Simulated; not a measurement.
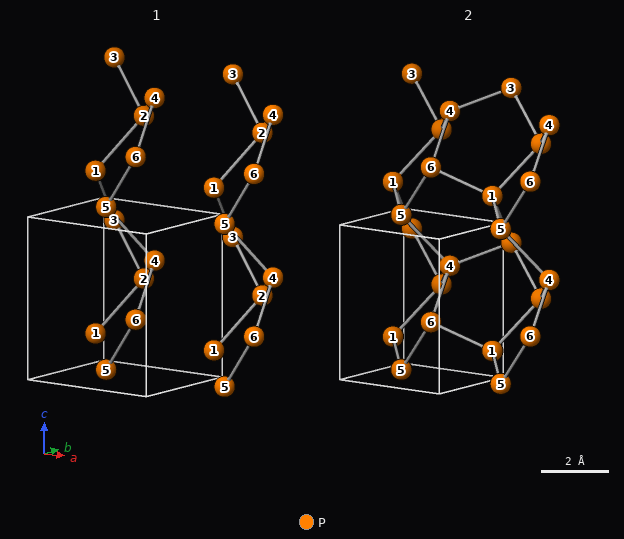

Two geometries of solid P (a generated structure, set up in P6_122) (coarse preliminary run), drawn at one scale. One is the start of a relaxation, the other its converged end. Style: ball-and-stick. Shown: the cell of the calculation, repeated 2 × 1 × 2 with one cell outlined, from a free direction.

Computed with DFT PBE, scalar-relativistic, plane waves, PAW. (plane-wave cutoff 420 eV; k-point mesh 6 × 6 × 4; occupations gaussian; smearing width 0.1 eV; no spin polarisation; cell and atoms relaxed; force threshold 0.04 eV/Å; at most 70 steps)

Question: Which of the two is the end point?

Answer: Structure 1 is the relaxed one. After 7 accepted moves (10 points after the start) the energy has fallen by 430 meV per atom. The largest force component goes from 0.18 to under 0.0001 eV/Å. Pressure: 22.05 GPa at the start and 0.02 GPa at the end. The line search rejected the trial step at point 8 of the run, counted from 0. At 2 points the geometry stayed and the basis and grid were re-selected for the new cell (energy shift of 19.6 meV per atom at most each time). The largest moves relative to the cell, 0.17 Å, are those of P1, P2, P3, P4, P5 and P6. P4 goes along [−1 −2 0]. Cell: a = b 4.925 → 5.868 Å (+19.1 %), c 4.663 → 4.901 Å (+5.1 %). Volume +49.2 %. Some distances before and after: P1–P5 2.143 → 2.672 Å, P1–P2 2.137 → 2.192 Å. Among the angles between lasting bonds that change: P5–P4–P6 107.1° → 109.5°. The space group stays P6_122 (No. 178).

Timing: the PBE cell relaxation behind this (6 atoms in its input) took 66 s (wall time) on one thread of Arm Neoverse V1, with a peak memory of 0.34 GiB. The command was `dft run input.yaml --threads 1 --pin off --max-ram 2560MiB --backend cpu --events-out ev --progress --plain --runs-dir out`. The host was shared, and the program was a development build.
